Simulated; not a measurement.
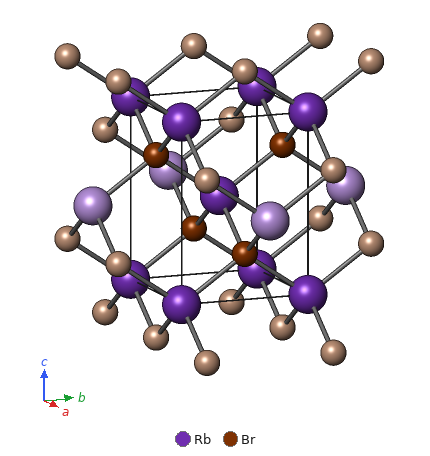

Crystal structure, ball-and-stick style, seen slightly off an axis. The frame is the conventional unit cell; atoms at its boundary are shown with their periodic copies. Atoms outside the box are added where they are bonded to one inside, in fainter colours.

RbBr, space group I-4m2 (No. 119), a = 5.534 Å, b = 5.534 Å, c = 7.564 Å, α = 90.00°, β = 90.00°, γ = 90.00°. The model was built from a structure type filled with these elements by a generator (whether the compound takes this form wasn't checked). The cell was then strained or its atoms displaced on purpose. The program was used for an electronic-structure calculation on it.

This one geometry was computed with an electronic-structure code (DFT, plane waves, PAW) at three levels of theory: r2SCAN, PBE and HSE06. It was relaxed with r2SCAN and then strained.

Q: How does the band gap change with the level of theory?

A: PBE: a gap of 4.06 eV, indirect; r2SCAN: a gap of 4.64 eV, indirect; HSE06: a gap of 5.16 eV, indirect.

Q: Collect the results in a table.

A:
| level | cutoff (eV) | k-mesh of the run's cell | gap (eV) | pressure (GPa) |
| --- | --- | --- | --- | --- |
| r2SCAN | 500 | 6×6×6 | 4.64 | 0.0 |
| PBE | 420 | 6×6×6 | 4.06 | 0.2 |
| HSE06 | 420 | 4×4×4 | 5.16 | 0.1 |

Gaps are taken on the k-mesh, the band path or extra points of each run.

Wall time of the runs with 2 atoms in the input: PBE single point, 7.5 s; r2SCAN single point, 21 s; HSE06 single point, 3.1 min. They ran on 4 threads (processor not recorded). Launch command: `dft run input.yaml --threads 4 --pin off --max-ram 3686MiB --backend cpu --events-out ev --progress --plain --runs-dir out`. The times give a sense of scale, and aren't a controlled comparison. The program was a development build.
